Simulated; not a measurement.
System: SiB$_{9}$H$_{4}$N$_{9}$ (slab).

Input

```
crystal:
  lattice:
    - [7.53, 0.0, 0.0]
    - [-3.765, 6.521171, 0.0]
    - [0.0, 0.0, 12.0]
  atoms:
    - { symbol: B, position: [0.0, 0.0, 0.08333333] }
    - { symbol: "N", position: [0.22222222, 0.11111112, 0.08333333] }
    - { symbol: B, position: [1.0e-08, 0.33333335, 0.08333333] }
    - { symbol: "N", position: [0.22222223, 0.44444446, 0.08333333] }
    - { symbol: B, position: [1.0e-08, 0.6666667, 0.08333333] }
    - { symbol: "N", position: [0.22222224, 0.77777781, 0.08333333] }
    - { symbol: B, position: [0.33333333, 0.0, 0.08333333] }
    - { symbol: "N", position: [0.55555556, 0.11111112, 0.08333333] }
    - { symbol: B, position: [0.33333334, 0.33333335, 0.08333333] }
    - { symbol: "N", position: [0.55555557, 0.44444446, 0.08333333] }
    - { symbol: B, position: [0.33333335, 0.6666667, 0.08333333] }
    - { symbol: "N", position: [0.55555557, 0.77777781, 0.08333333] }
    - { symbol: B, position: [0.66666667, 0.0, 0.08333333] }
    - { symbol: "N", position: [0.88888889, 0.11111112, 0.08333333] }
    - { symbol: B, position: [0.66666667, 0.33333335, 0.08333333] }
    - { symbol: "N", position: [0.8888889, 0.44444446, 0.08333333] }
    - { symbol: B, position: [0.66666668, 0.6666667, 0.08333333] }
    - { symbol: "N", position: [0.88888891, 0.77777781, 0.08333333] }
    - { symbol: Si, position: [0.44444446, 0.72222225, 0.2375] }
    - { symbol: H, position: [0.25925927, 0.29629631, 0.1725] }
    - { symbol: H, position: [0.63201369, 0.90492125, 0.29523667] }
    - { symbol: H, position: [0.26172141, 0.72704619, 0.29523667] }
    - { symbol: H, position: [0.44444446, 0.72222225, 0.3775] }
basis:
  ecutwfc: 420.0
kpoints:
  mp_grid: { grid: [2, 2, 1] }
hamiltonian:
  xc: lda
  pseudopotentials: { kind: paw, paw: { folder: soft_1 } }
scf:
  occupations: { method: gaussian, width: 0.05 }
  lower_state_search: "off"
relax:
  f_tol: 0.03
  max_steps: 60
  adjacent_minimum: "off"
output:
  write_density: true
  write_potential: true
  elf: true
  volumetric_format: npy
```

Run with:

```sh
dft run input.yaml --threads 1 --pin off --max-ram 3072MiB --backend cpu --events-out ev --progress --plain --runs-dir out
```

The fields are those of the run's last geometry, not of the input's.

PAW files of the earlier set (soft_1).

Computed with DFT LDA, scalar-relativistic, plane waves, PAW.

### Predict the valence pseudo-density and electron localisation function between the atoms.

B–N (1.42 Å): the density is about 1.9 e/Å³ at the midpoint; the ELF peaks at about 0.95 between the atoms; a short, strongly polar bond.
Si–H (1.49 Å): the density is about 0.75 e/Å³ at the midpoint; the ELF is about 1 at the midpoint: a covalent bond by its length.
Si–N (1.86 Å): ρ at the midpoint is about 0.87 e/Å³; the ELF peaks at about 0.90 between the atoms: a polar covalent bond.
B–N (1.45 Å): the density is about 1.8 e/Å³ at the midpoint; the ELF peaks at about 0.95 between the atoms: a shared but strongly polarised pair.

### Metal or insulator at this level of theory?

It is gapped, with a Kohn–Sham gap of 3.2 eV at the computed k-points, an upper bound to the gap of this method.

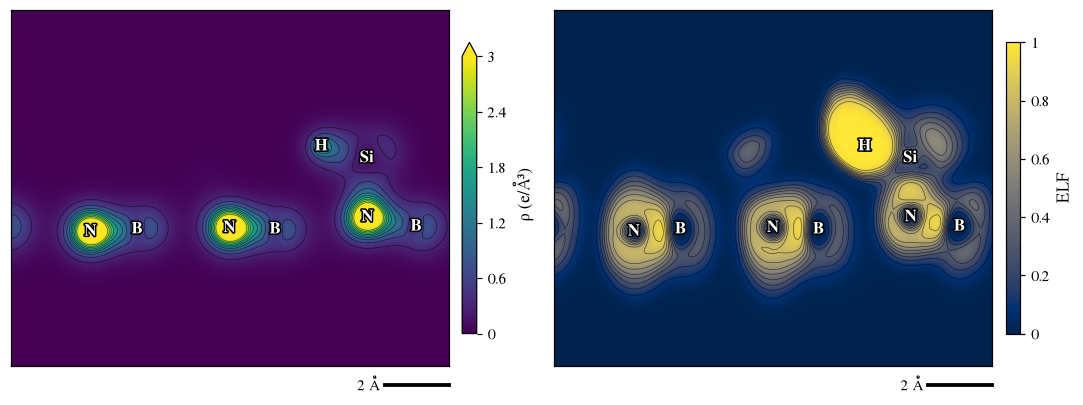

Computed valence pseudo-density and electron localisation function on the (110) plane of the calculation cell, a cut from vacuum to vacuum, in this order. 

Timing: the LDA relaxation behind this (23 atoms in its input) took 1.9 min of wall time on one thread of AMD EPYC 7R43 (Zen 3), with a peak memory of 0.71 GiB. The host was shared, and the program was a development build.
